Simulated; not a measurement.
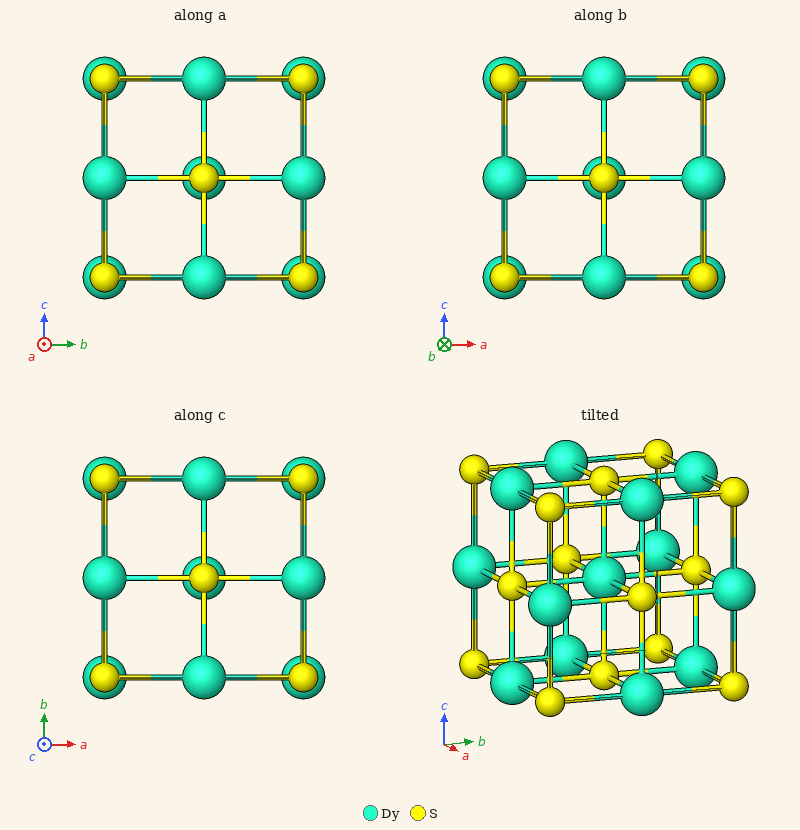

Drawn in the ball-and-stick manner and seen along the a axis, along the b axis, along the c axis and slightly off an axis. One conventional unit cell is framed, with atoms on its boundary repeated.

Lattice parameters: a = 5.5240 Å, b = 5.5240 Å, c = 5.5240 Å, α = 90.000°, β = 90.000°, γ = 90.000°.

### Transcribe the picture into a CIF in P1 with every atom of the cell.

```cif
data_structure
_symmetry_space_group_name_H-M 'P 1'
_symmetry_Int_Tables_number 1
_cell_length_a 5.5240
_cell_length_b 5.5240
_cell_length_c 5.5240
_cell_angle_alpha 90.000
_cell_angle_beta 90.000
_cell_angle_gamma 90.000
_cell_volume 168.56
loop_
_atom_site_label
_atom_site_type_symbol
_atom_site_fract_x
_atom_site_fract_y
_atom_site_fract_z
_atom_site_occupancy
Dy1 Dy 0.5000 0.0000 0.0000 1
S1 S 0.0000 0.0000 0.0000 1
Dy2 Dy 0.5000 0.5000 0.5000 1
S2 S 0.0000 0.5000 0.5000 1
Dy3 Dy 0.0000 0.0000 0.5000 1
S3 S 0.5000 0.0000 0.5000 1
Dy4 Dy 0.0000 0.5000 0.0000 1
S4 S 0.5000 0.5000 0.0000 1
```

It goes back to a structure type filled with these elements by a generator (whether the compound takes this form wasn't checked). Earlier steps of the study, as a rule a relaxation of our own, may have changed the cell and positions, so they can lie some per cent off the listed ones. The program was used for an electronic-structure calculation on it.

The PBE single point behind this (2 atoms in its input) took 47 s (wall time) on 2 threads of Arm Neoverse V2, with a peak memory of 0.48 GiB. Launch command: `dft run input.yaml --threads 2 --pin off --max-ram 2662MiB --backend cpu --events-out ev --progress --plain --runs-dir out`. The host was shared, so the time is rough. The program was a development build.
